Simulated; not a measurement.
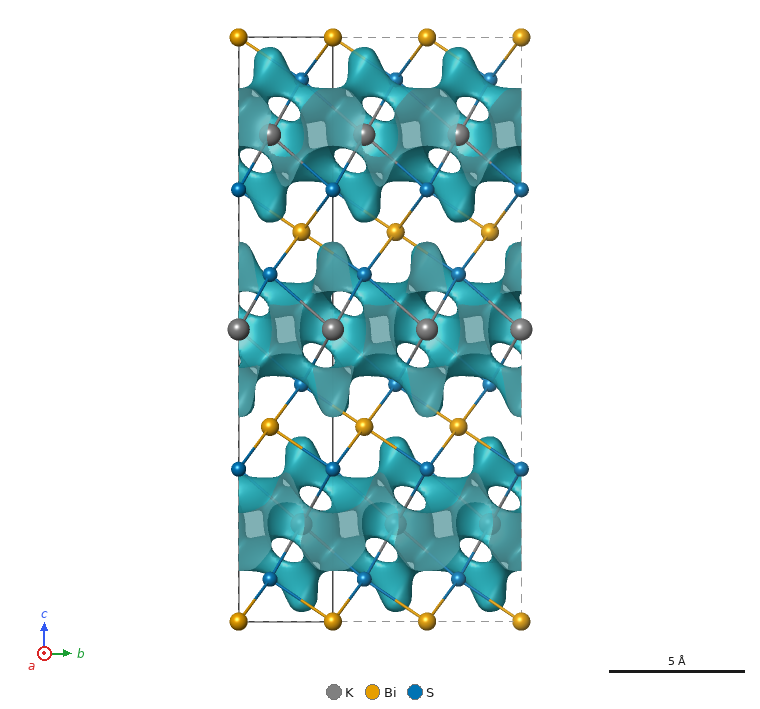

Crystal voids of KBiS2 (R-3m): the teal surface encloses the regions where the procrystal electron density, the sum of the densities of spherically averaged neutral Hartree-Fock atoms, is below 0.01 e/bohr³ (3×3×1 cells, view along the a axis). No self-consistent density enters. Pale faces close the region where the drawn box cuts it. From Rb on the atoms have core potentials, so only their outer electrons count. The usual level for crystal voids is 0.002 e/bohr³; this crystal has almost no region below it, so a higher level is used, which marks the interstitial space of lowest density.

Origin of the cell: coordinates from a relaxation at fixed volume with the program, DFT PBEsol, scalar-relativistic, plane waves, PAW.

```xyz
12
Lattice="4.0377 0.0000 0.0000 -2.0189 3.4968 0.0000 0.0000 0.0000 21.6764" Properties=species:S:1:pos:R:3 pbc="T T T"
K     2.0189    1.1656   18.0637
Bi    0.0000    0.0000    0.0000
S     0.0000    2.3312   20.1054
S     0.0000    0.0000   16.0220
K     0.0000    2.3312    3.6127
Bi    2.0189    1.1656    7.2255
S     0.0000    0.0000    5.6544
S     2.0189    1.1656    1.5710
K     0.0000    0.0000   10.8382
Bi    0.0000    2.3312   14.4509
S     2.0189    1.1656   12.8799
S     0.0000    2.3312    8.7965
```

Question: What share of the cell is void by this measure?

Answer: The voids take about 25 % of the cell (78 Å³ of 306.0 Å³) and are bounded by about 190 Å² of surface per cell.

Question: What shape does the empty space take in three dimensions?

Answer: Where they connect, they form a two-dimensional network in layers parallel to (001).

Question: How low does the density fall, and where?

Answer: To about 0.0036 e/bohr³ near 0.00, 0.00, 0.14 (fractional), 2.4 Å from the nearest nucleus.

Question: At what density do the voids first join through the crystal?

Answer: At about 0.0043 e/bohr³, as a two-dimensional network in layers parallel to (001).

Run time: the PBEsol fixed-volume relaxation behind this (4 atoms in its input) took 30 s of wall time on 4 threads of Arm Neoverse N1. Launch command: `dft run input.yaml --threads 4 --pin off --max-ram 4096MiB --backend cpu --events-out ev --progress --plain --runs-dir out`. The host was shared, so the time is rough. The program was a development build.
